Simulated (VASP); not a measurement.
GaP (2 atoms in the cell), run with VASP.

INCAR
```
ENCUT = 520.000000
SIGMA = 0.020000
EDIFF = 1.00e-07
GGA = PE
PREC = Accurate
IBRION = -1
ISIF = 2
ISMEAR = -1
NBANDS = 16
NSW = 0
LASPH = .TRUE.
LCHARG = .FALSE.
LWAVE = .FALSE.
LREAL = .FALSE.
NELM = 52
NELECT = 24
```

KPOINTS
```
KPOINTS created by Atomic Simulation Environment
0
Gamma
8 8 8
0 0 0
```

POSCAR
```
Ga P
 1.0000000000000000
     0.0000000000000000    2.7253992946999999    2.8616692594000002
     2.7253992946999999    0.0000000000000000    2.8616692594000002
     2.7253992946999999    2.7253992946999999    0.0000000000000000
 Ga  P
   1   1
Cartesian
  0.0000000000000000  0.0000000000000000  0.0000000000000000
  1.3626996473499997  1.3626996473499997  1.4308346297000001
```

Q: Will this run converge, and how?

A: The run converged; it took 15 steps. The energy change comes down, with one marked jump up, by about 3 orders of magnitude, at step 6. The jump at step 6 comes where the charge density, held fixed for the first 5 steps, starts to be updated. The input holds a fault (wrong number of electrons). The SCF closed all the same, which doesn't make the results meaningful for the real system.

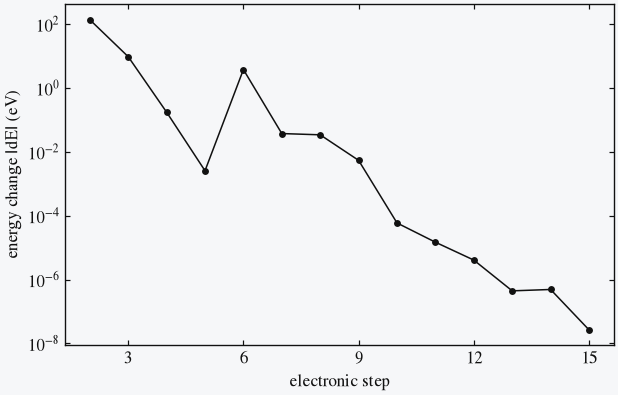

Electronic steps of a calculation: energy change |dE|.

The VASP run behind this (2 atoms in its input) took 52 s of wall time on one MPI rank of Intel Xeon Platinum 8488C. Command: `mpirun -np 1 vasp_std`. The host was shared with other jobs.
